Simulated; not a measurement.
**Geometry relaxation, with input and output: HfO2**

The run: geometry relaxation of HfO2 (P4/mmm, 3 atoms in the cell). Method and program: DFT PBE, scalar-relativistic, plane waves, PAW, no spin polarisation.

The structure was made by a generator, so it may or may not be a known phase. Figures and captions count atoms from 1; the log counts them from 0 in places.

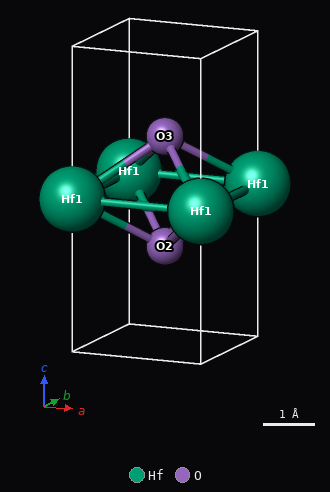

Fig. 1: The structure as given in the input (ball-and-stick view of the cell of the calculation, seen slightly off an axis; atoms are numbered from 1 in the order of the input). An atom can appear more than once, as a periodic image.

The input:
```yaml
crystal:
  lattice:
    - [2.79424627, 0.0, 0.0]
    - [0.0, 2.79424627, 0.0]
    - [0.0, 0.0, 6.2117635523]
  atoms:
    - { symbol: Hf, position: [0.0, 0.0, 0.5] }
    - { symbol: O, position: [0.5, 0.5, 0.3202640049] }
    - { symbol: O, position: [0.5, 0.5, 0.6797359951] }
basis:
  ecutwfc: 420
kpoints:
  mp_grid: { grid: [16, 16, 8] }
hamiltonian:
  xc: pbe
scf:
  occupations: { method: gaussian, width: 0.1 }
output:
  forces: true
  stress: true
  eigenvalues: true
  write_density: true
  write_potential: true
  elf: true
  volumetric_format: npy
relax:
  adjacent_minimum: "off"
  f_tol: 0.01
  max_steps: 80
  cell: { stress_tol: 0.05 }
```

Run as:
```bash
dft run input.yaml --threads 1 --pin off --max-ram 2560MiB --backend cpu --events-out ev --progress --plain --runs-dir out
```

What the program printed:
```
Engine: dft, x86_64-unknown-linux-gnu
Pseudopotentials: kind: paw
Pseudopotential: Hf, paw, valence charge 26, recommended cutoff 420 eV (normal), Hf.paw
Pseudopotential: O, paw, valence charge 6, recommended cutoff 420 eV (normal), O.paw
Functional definition: PBE
  parameter kappa = 0.804
  parameter beta = 0.06672455060314922
  exchange = pbe_x(kappa = kappa, mu = beta*pi^2/3)
  correlation = pbe_c(beta = beta)
Crystal: 3 atoms, lattice volume = 48.500 Å³
Basis set: ecut = 420 eV, 953 PW (Γ), exchange–correlation on 40×40×90 points (8 copies of the dense FFT grid, shifted against one another)
Bands: 23, of which v1, the nominal top of the filled ones, is band 19 counted from 1 (18 counted from 0)
Symmetry: 16 space group operations
Space group: P4/mmm (ITA 123), of the structure as read, at distance tolerance 3.6e-5 Å
k-points: 225 of 2048
Non-local potential: Hf, projectors of the file, l = 0: 3, l = 1: 2, l = 2: 2, l = 3: 3
Non-local potential: O, projectors of the file, l = 0: 2, l = 1: 2, l = 2: 1
PAW form: soft (Blöchl's): semilocal exchange-correlation on the pseudo side does not see the compensation charge
PAW one-centre angular grid: Hf, 590 points (default); XC on 64 Gauss nodes
PAW one-centre angular grid: O, 110 points (default); XC on 64 Gauss nodes
Initial density: superposition of atomic densities (neutral atoms: chi_scale 0, normalization atom), corrected by the library's trained network
Initial wavefunctions: pseudopotential atomic-orbital guess
Functional: x = pbe(κ = 0.804, μ = 0.2195149727645171), c = pbe(β = 0.06672455060314922)
SCF iter   1: F=—  HF=-16858.070213 eV  |F-HF|=—  |Δ(HF+E_count)|=         —  Δρ=1.03e-2  dr2=3.32e-2  ethr=1.77e-3  ⟨swp⟩=6.0  Hψ=22062  notcnv=0
preconditioner: auto → LDOS  [metal: Δε(μ)=0.014 eV  Ē_g=17.527 eV  σ=0.100 eV  W_gap=0.08  n_scr=16 (ndim 8)  ℏωp=32.0 eV  f_vac=0.344  D(μ)=1.19/eV (n_scr^D=4)  β→1.0]
SCF iter   2: F=—  HF=-16858.058836 eV  |F-HF|=—  |Δ(HF+E_count)|=   1.14e-2  Δρ=3.44e-3  dr2=4.87e-3  ethr=8.74e-5  ⟨swp⟩=2.0  Hψ=11905  notcnv=0
SCF iter   3: F=—  HF=-16858.057465 eV  |F-HF|=—  |Δ(HF+E_count)|=   1.37e-3  Δρ=1.29e-3  dr2=7.24e-4  ethr=1.28e-5  ⟨swp⟩=2.2  Hψ=9423  notcnv=0
SCF iter   4: F=—  HF=-16858.057332 eV  |F-HF|=—  |Δ(HF+E_count)|=   1.34e-4  Δρ=6.15e-4  dr2=2.14e-4  ethr=1.91e-6  ⟨swp⟩=2.5  Hψ=9340  notcnv=0
SCF iter   5: F=—  HF=-16858.057281 eV  |F-HF|=—  |Δ(HF+E_count)|=   5.07e-5  Δρ=1.79e-4  dr2=1.62e-5  ethr=5.62e-7  ⟨swp⟩=2.9  Hψ=9257  notcnv=0
SCF iter   6: F=—  HF=-16858.057248 eV  |F-HF|=—  |Δ(HF+E_count)|=   3.34e-5  Δρ=6.41e-5  dr2=1.78e-6  ethr=4.25e-8  ⟨swp⟩=2.0  Hψ=8830  notcnv=0
SCF iter   7: F=—  HF=-16858.057248 eV  |F-HF|=—  |Δ(HF+E_count)|=   2.25e-7  Δρ=1.59e-5  dr2=1.02e-7  ethr=4.68e-9  ⟨swp⟩=2.6  Hψ=8543  notcnv=0
SCF iter   8: F=-16858.057248 eV  HF=-16858.057248 eV  |F-HF|=1.93e-10  |Δ(HF+E_count)|=   1.24e-8  Δρ=3.94e-6  dr2=3.32e-9  ethr=2.63e-10  ⟨swp⟩=12.0  Hψ=43583  notcnv=0
SCF 1 converged in 8 iterations: F = -16858.057248 eV  dr2 = 3.32e-9
  greatest PAW one-centre occupation: 0.999 electrons in one spin orbital (limit 2), on the Hf atom at site 0 (counted from 0), in its partial waves of l = 3
relax step   1: F+E_penalty+E_count = -16858.05724766 eV  Δ(F+E_penalty+E_count) = +0.000e0 eV  max|allowed force component| = 8.438e-4 eV/Å  Δτ_max = 0.0000 Å  P = +0.023 GPa  Ω = 48.500 Å³  (8 SCF iters, dr2 threshold 1.00e-7 eV, accepted)
Initial density: handed on by an earlier stage of this run
Initial wavefunctions: pseudopotential atomic-orbital guess (no wavefunctions were taken with the density)
iter 1 solved again at ethr=2.26e-8 eV; its pass at ethr=3.10e-3 eV (dr2=8.58e-6 eV) is discarded
SCF iter   1: F=—  HF=-16858.057279 eV  |F-HF|=—  |Δ(HF+E_count)|=         —  Δρ=4.70e-6  dr2=4.15e-9  ethr=2.26e-8  ⟨swp⟩=5.3  Hψ=42089  notcnv=0
preconditioner: auto → LDOS  [metal: Δε(μ)=0.008 eV  Ē_g=17.521 eV  σ=0.100 eV  W_gap=0.05  n_scr=16 (ndim 8)  ℏωp=32.0 eV  f_vac=0.343  D(μ)=1.12/eV (n_scr^D=4)  β→1.0]
SCF iter   2: F=—  HF=-16858.057248 eV  |F-HF|=—  |Δ(HF+E_count)|=   3.16e-5  Δρ=4.02e-6  dr2=5.33e-9  ethr=1.09e-11  ⟨swp⟩=4.1  Hψ=14770  notcnv=0
SCF iter   3: F=—  HF=-16858.057248 eV  |F-HF|=—  |Δ(HF+E_count)|=   2.84e-9  Δρ=1.74e-6  dr2=1.75e-9  ethr=1.09e-11  ⟨swp⟩=2.0  Hψ=8561  notcnv=0
SCF iter   4: F=—  HF=-16858.057248 eV  |F-HF|=—  |Δ(HF+E_count)|=  4.22e-10  Δρ=6.00e-7  dr2=8.49e-11  ethr=4.60e-12  ⟨swp⟩=2.7  Hψ=9269  notcnv=0
SCF iter   5: F=-16858.057248 eV  HF=-16858.057248 eV  |F-HF|=1.09e-11  |Δ(HF+E_count)|=  4.07e-10  Δρ=1.19e-7  dr2=4.67e-12  ethr=1.00e-12  ⟨swp⟩=9.0  Hψ=32738  notcnv=0
SCF 2 converged in 5 iterations: F = -16858.057248 eV  dr2 = 4.67e-12
relax step   2: F+E_penalty+E_count = -16858.05724766 eV  Δ(F+E_penalty+E_count) = -8.404e-10 eV  max|allowed force component| = 8.692e-4 eV/Å  Δτ_max = 0.0000 Å  P = +0.023 GPa  Ω = 48.500 Å³  stress off target by 4.55e-2 GPa  SCF on the basis re-selected at this cell (its energy is not comparable with the rows above)  (5 SCF iters)
```

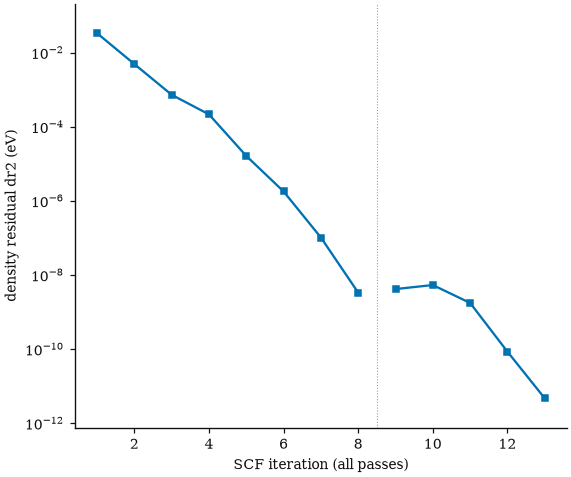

Fig. 2: Convergence of the self-consistent field: density residual dr2 against the SCF iteration. The dotted lines part the SCF passes of the relaxation: geometry steps, rejected trials and re-solves on a re-selected basis. The passes take 8 and 5 iterations.

```
basis re-selected at this cell: Δ(F+E_penalty+E_count) = -8.404e-10 eV, ΔP = +0.000 GPa vs the last step (what re-selecting the basis moved, of the pressure what is left beyond the Pulay correction that the steps carried, after the strain that the cell walked since its last selection, with what the two solves' SCF thresholds leave and, on support functions, any second-order correction that the steps lacked; it is no measure of the basis error at this ecutwfc). This SCF's stress stands 4.55e-2 GPa from its target on what of the cell is left free (relax.cell.stress_tol is 5.00e-2 GPa) and its largest allowed force component is 8.69e-4 eV/Å (relax.f_tol is 1.00e-2 eV/Å): within both
SCF converged after 5 iterations
Free energy (F): -16858.057248 eV
Harris-Foulkes:  -16858.057248 eV  (|F-HF|=1.09e-11)
Internal energy: -16858.051647 eV  (E = F + TS)
E sigma→0 (E₀):  -16858.054447 eV
Entropy (-TS):   -0.005601 eV (-1.867 meV/atom)
Fermi energy:    8.526782 eV
--- Per-component energies (eV) ---
  E_band       = -254.436074
  E_kinetic    = 770.031819
  E_local      = -10509.524920  (includes V_loc(G=0)·N_el)
  E_nonlocal   = -1147.583250
  E_hartree    = 4865.792865
  E_xc         = -447.122021
  E_vxc        = -453.914254  (∫ρ·V_xc dr)
  E_paw        = -7242.155170  (= ΣΔE_a)
  E_vpaw       = 1354.963768  (= ΣTr[D̂ρ^β])
  E_aug_tail   = 0.004793  (compensation charges beyond the density's cutoff)
  E_ewald      = -3147.495764
  E_smearing   = -0.005601  (= −TS)
  E_closure    = 0.000000  (closes the sum)
  Σ components = -16858.057248   (vs F -16858.057248, Δ=0.00e0)
--- Forces (eV/Å), atoms counted from 1 ---
  atom   1  Hf    -0.00000000     0.00000000     0.00000000
  atom   2  O      0.00000000     0.00000000    -0.00086920
  atom   3  O      0.00000000     0.00000000     0.00086920
  max |Σ_I F_I| component: 9.47e-30 eV/Å
--- Stress (GPa, compression-positive) ---
        0.011996       0.000000       0.000000
        0.000000       0.011996       0.000000
        0.000000       0.000000       0.045476
  P = ⅓ Tr σ = 0.0232 GPa (0.232 kbar)
--- Band table (eV; the first three rows and the last of 225) ---
  k-point 0: bands = ["-53.5143", "-22.3099", "-21.5737", "-21.5737", "-10.1945", "-8.0720", "-3.3432", "-3.3162", "-3.3162", "-3.3022", "-3.2738", "-3.2738", "-3.2530", "3.2170", "6.2709", "6.2709", "6.8296", "6.9525", "6.9525", "8.0496", "12.5364", "13.5310", "15.3433"]
  k-point 1: bands = ["-53.5143", "-22.3099", "-21.5737", "-21.5737", "-10.1936", "-8.0737", "-3.3432", "-3.3162", "-3.3162", "-3.3023", "-3.2738", "-3.2738", "-3.2530", "3.2347", "6.2704", "6.2704", "6.8296", "6.9526", "6.9526", "7.9958", "12.5421", "13.6231", "15.3433"]
  k-point 2: bands = ["-53.5143", "-22.3100", "-21.5737", "-21.5737", "-10.1914", "-8.0776", "-3.3432", "-3.3162", "-3.3162", "-3.3026", "-3.2738", "-3.2738", "-3.2530", "3.2786", "6.2690", "6.2690", "6.8297", "6.9538", "6.9538", "7.8678", "12.5546", "13.8717", "15.3433"]
  k-point 224: bands = ["-53.3171", "-22.7146", "-22.7146", "-21.8838", "-9.4438", "-7.7074", "-3.3610", "-3.3610", "-3.2903", "-3.2649", "-3.2649", "-3.2373", "-3.1333", "3.2342", "3.2342", "4.4049", "5.1467", "5.1467", "8.6248", "12.5875", "16.0535", "16.2261", "16.2261"]
--- Relaxed structure (1 steps of the walk, 1 accepted, 1 SCFs on fresh bases) ---
  F+E_penalty+E_count = -16858.05724766 eV   max|allowed force component| = 8.692e-4 eV/Å   (the final SCF, on the basis selected at the relaxed cell)
  cell:  # Å, volume = 48.5003 Å³
    - [2.79424627, 0.0, 0.0]
    - [0.0, 2.79424627, 0.0]
    - [0.0, 0.0, 6.2117635523]
  atoms:
    - { symbol: Hf, position: [0.0, 0.0, 0.49999999999999994] }
    - { symbol: O, position: [0.49999999999999994, 0.49999999999999994, 0.3202640049] }
    - { symbol: O, position: [0.49999999999999994, 0.49999999999999994, 0.6797359950999999] }
```

Trajectory as extended XYZ (Å, eV, eV/Å), 2 frames, from step=1 to step=2:
```
3
Lattice="2.7942 0.0000 0.0000 0.0000 2.7942 0.0000 0.0000 0.0000 6.2118" Properties=species:S:1:pos:R:3:forces:R:3 step=1 energy=-16858.05725 pressure_GPa=0.02
Hf    0.0000    0.0000    3.1059    0.0000   0.0000   0.0000
O     1.3971    1.3971    1.9894    0.0000   0.0000  -0.0008
O     1.3971    1.3971    4.2224    0.0000   0.0000   0.0008
3
Lattice="2.7942 0.0000 0.0000 0.0000 2.7942 0.0000 0.0000 0.0000 6.2118" Properties=species:S:1:pos:R:3:forces:R:3 step=2 energy=-16858.05725 pressure_GPa=0.02
Hf    0.0000    0.0000    3.1059    0.0000   0.0000   0.0000
O     1.3971    1.3971    1.9894    0.0000   0.0000  -0.0009
O     1.3971    1.3971    4.2224    0.0000   0.0000   0.0009
```

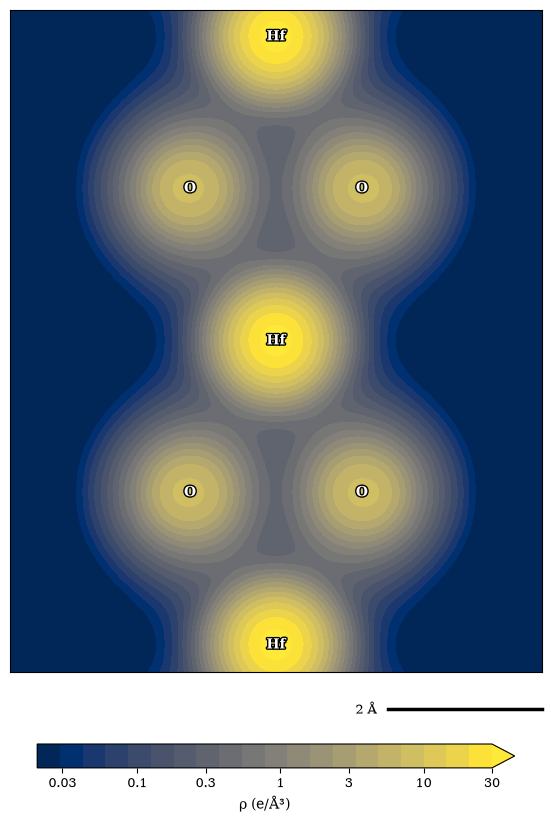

Fig. 3: Valence charge density (pseudo) on the (110) plane of the conventional cell. The section cuts through Hf and O sites. Hf–O (2.27 Å): ρ at the midpoint is about 0.5 e/Å³. The density dies away to nearly zero in the voids. The plotted fields are those of the smooth pseudo-waves, so they aren't physical inside the PAW spheres.

Summary:

| quantity | value |
| --- | --- |
| outcome | converged |
| space group (tolerance 0.01 Å) | P4/mmm (123) |
| electrons treated | 38 |
| free energy | −16858.0572 eV |
| Fermi energy | 8.527 eV |
| gap on the k-point mesh | none (metallic) |
| pressure | 0.02 GPa |
| final volume | 48.50 Å³ |
| largest force (length of the vector) at the end | 0.001 eV/Å |
| final cell | a = 2.794 Å, b = 2.794 Å, c = 6.212 Å, α = 90.00°, β = 90.00°, γ = 90.00° |
| hardware | 1 thread of Intel Xeon @ 2.50GHz (Skylake/Cascade Lake), 189 GiB of memory available, shared host |
| wall time | 76 s |
| peak memory | 0.52 GiB |

Spin–orbit coupling is left out, which matters for Hf.
